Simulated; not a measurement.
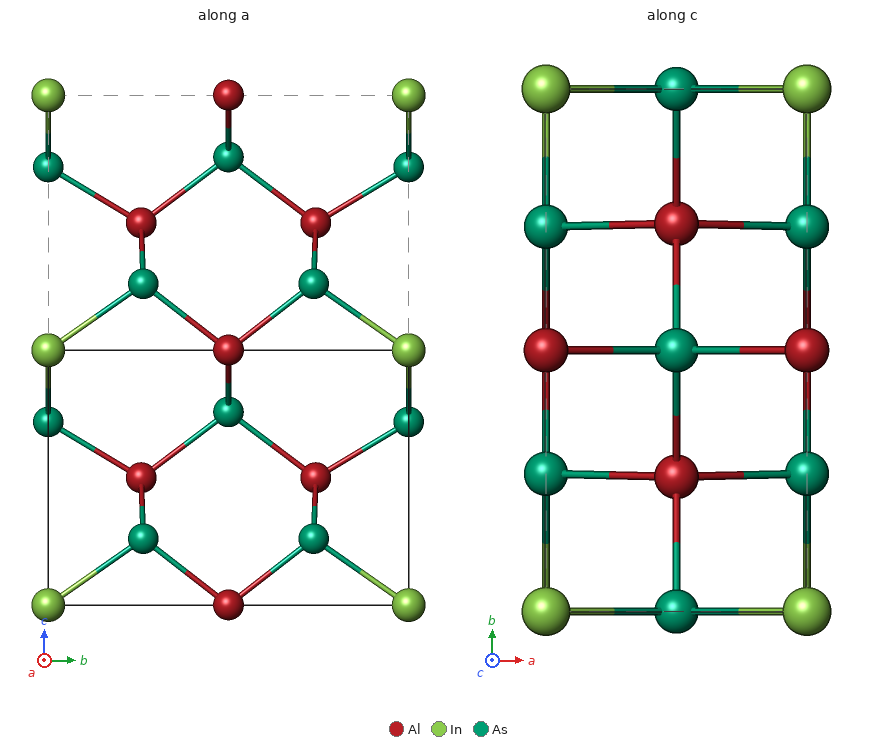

Crystal structure, ball-and-stick style, seen along the a axis and along the c axis. 1×1×2 cells are drawn; the solid outline is the conventional unit cell.

Al3InAs4, space group Pmm2 (No. 25), a = 4.12 Å, b = 8.26 Å, c = 5.84 Å, α = 90.00°, β = 90.00°, γ = 90.00°.

Electronic-structure method: DFT PBE, scalar-relativistic, plane waves, PAW. Parameters: 420 eV cutoff, an 8×4×6 mesh of k-points, no spin polarisation.

### Is it conducting or gapped at this level?

A semiconductor at this level, with a gap of 1.03 eV on the k-mesh (the true edges may lie between mesh points, so the gap can be somewhat smaller).

The initial geometry was a structure type filled with these elements by a generator (whether the compound takes this form wasn't checked). The geometry is the end of a relaxation with DFT PBE, scalar-relativistic, plane waves, PAW.

Run time: the PBE cell relaxation behind this (8 atoms in its input) took 70 s of wall time on 4 threads of Arm Neoverse V1, with a peak memory of 0.81 GiB. The host was shared, and the program was a development build.
